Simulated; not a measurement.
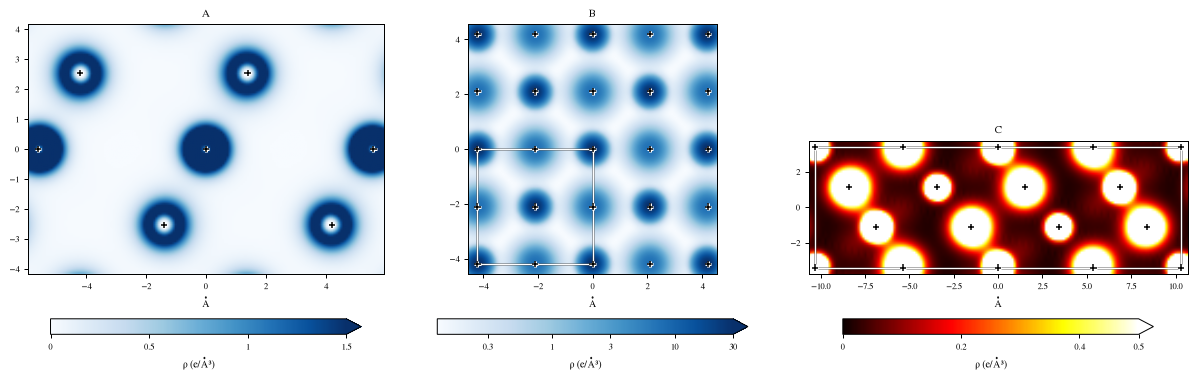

The valence pseudo-density of 3 systems, each on a plane through atoms (crosses mark nuclei in the plane).

All numbers below come from an electronic-structure code, DFT, PBE, plane waves, PAW.

System 1: NaScSe2, the (110) plane of the conventional cell. Space group R-3m; started from the I-III-VI2 or I-V-VI2 ordering on rocksalt lattice prototype, which need not be the ambient phase.

System 2: MgO, the (001) plane of the conventional cell. Space group Fm-3m; started from the rocksalt prototype, which need not be the ambient phase; computed pressure about 6 GPa in this cell.

System 3: SrCl2, the (110) plane of the conventional cell. Space group P-3m1; started from the 1T (CdI2) bulk prototype, which need not be the ambient phase.

> Which map belongs to which system?

Panel A is system 3, SrCl2: the plane holds Sr and Cl. Sr–Cl (2.90 Å): ρ is about 0.18 e/Å³ halfway. Panel B is system 2, MgO: the plane holds Mg and O. Mg–O (2.10 Å): ρ at the midpoint is about 0.34 e/Å³. Panel C is system 1, NaScSe2: the plane holds Na, Sc and Se. Sc–Se (2.72 Å): ρ is about 0.31 e/Å³ halfway.

Time and hardware: 3 timed runs behind this (PBE single point; inputs of 2 to 4 atoms) needed 1.4 to 12 s of wall time each, on 2 to 4 threads of Arm Neoverse N1. The hosts were shared with other jobs. The program was a development build.
